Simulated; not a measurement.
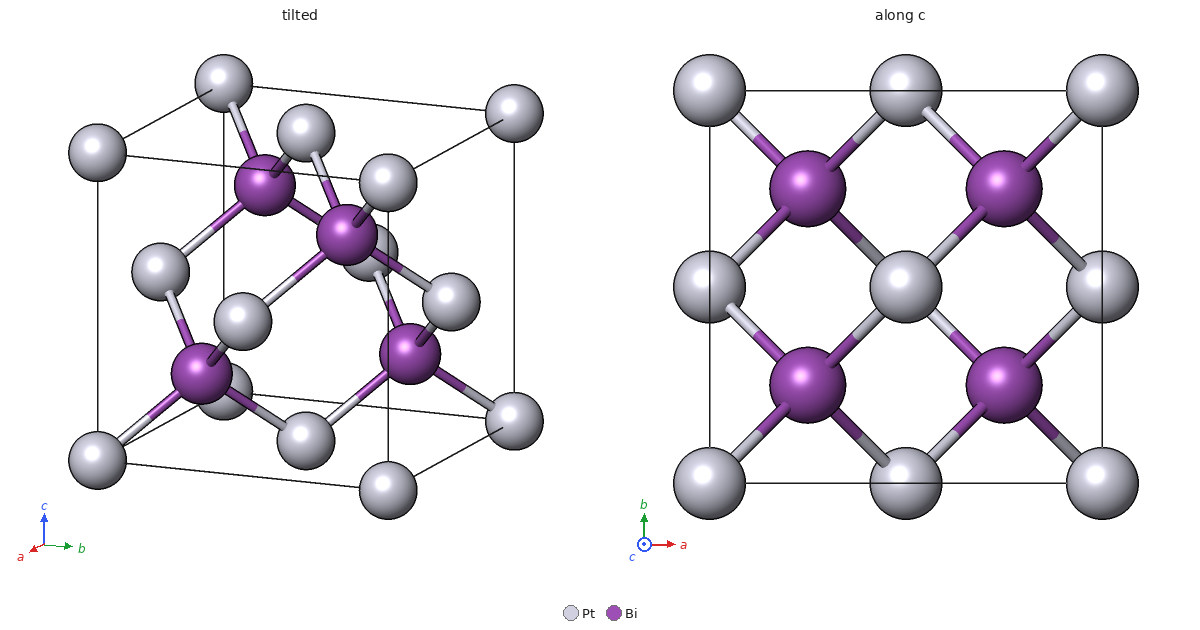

View slightly off an axis and along the c axis, drawn as a ball-and-stick model. Atoms at the boundary of the conventional unit cell (the box) are drawn once for each face, edge or corner they touch. Cell: a = 6.16 Å, b = 6.16 Å, c = 6.16 Å, α = 90.00°, β = 90.00°, γ = 90.00°.

The structure was taken from a structure type filled with these elements by a generator (whether the compound takes this form wasn't checked). Earlier steps of the study, as a rule a relaxation of our own, may have changed the cell and positions, so they can lie some per cent off the listed ones. It was run through an electronic-structure code as a DFT input.

**Summary of the structure:**

The structure is one of BiPt. The atoms follow space group F-43m (No. 216); the Bravais lattice is face-centred cubic. The prototype is zinc blende (sphalerite type). Counting shared atoms by their share gives 4 Bi, 4 Pt, or 8 atoms. Pt bonds to four Bi in a tetrahedral arrangement at about 2.7 Å. The neighbours of Bi are four Pt in a tetrahedral arrangement at about 2.7 Å. The bonds build a three-dimensional framework.

Run with DFT r2SCAN, scalar-relativistic, plane waves, PAW and these settings: an energy cutoff of 500 eV, k-points about 0.18 Å⁻¹ apart, Gaussian smearing of 0.05 eV, no spin polarisation.

**What is the band gap, if any?**

No gap: in this calculation bands cross the Fermi level.

**What charge does Bader's analysis assign to each element?**

Bi +0.73 e; Pt -0.73 e.

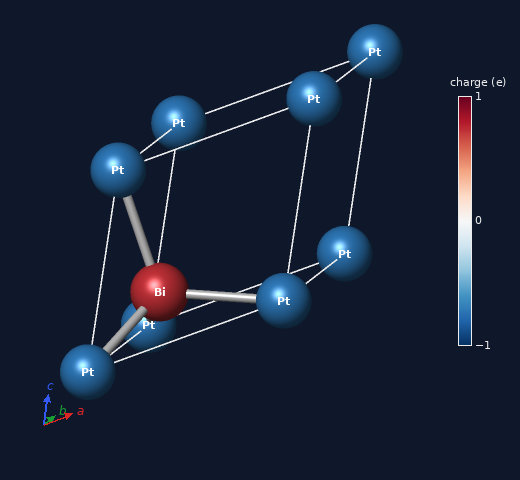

The atoms coloured by those charges. The run's cell of 2 atoms is drawn, so axes and origin can differ from the first picture.

**Is this the optimised geometry for these settings?**

Yes. All forces vanish to within 0.01 eV/Å. The pressure is 0.1 GPa, close to zero.

The r2SCAN single point behind this (2 atoms in its input) needed 70 s of wall time on 2 threads of Arm Neoverse N1, with a peak memory of 0.55 GiB. The command was `dft run input.yaml --threads 2 --pin off --max-ram 2662MiB --backend cpu --events-out ev --progress --plain --runs-dir out`. The host was shared, so the time is rough. The program was a development build.
